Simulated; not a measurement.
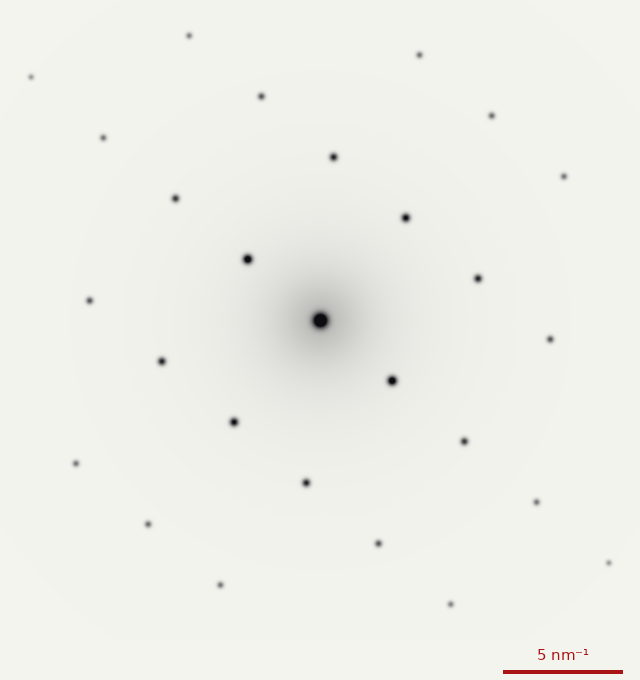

Simulated selected-area electron diffraction pattern (200 kV, kinematic approximation, thin crystal, B = 0.5 Å² for all atoms).

Phase: Ru, space group Pm-3m (No. 221), a = 2.512 Å. Structure: the input geometry of an electronic-structure calculation (not necessarily at equilibrium); the starting structure was generated, so it need not be a known form of this composition.

Determine the zone axis from the geometry of the pattern.

Answer. The spots form a rectangular net whose two shortest vectors correspond to d = 2.51 Å and 1.78 Å, 90.0° apart. They index as 0 0 1 and 1 -1 0, so the zone axis is [110] (or an equivalent direction of <110>).

Run time: the calculation behind this took 6.2 s of wall time on one thread of Intel Xeon Platinum 8259CL (Skylake/Cascade Lake). The host was shared, so the time is rough. The program was a development build.
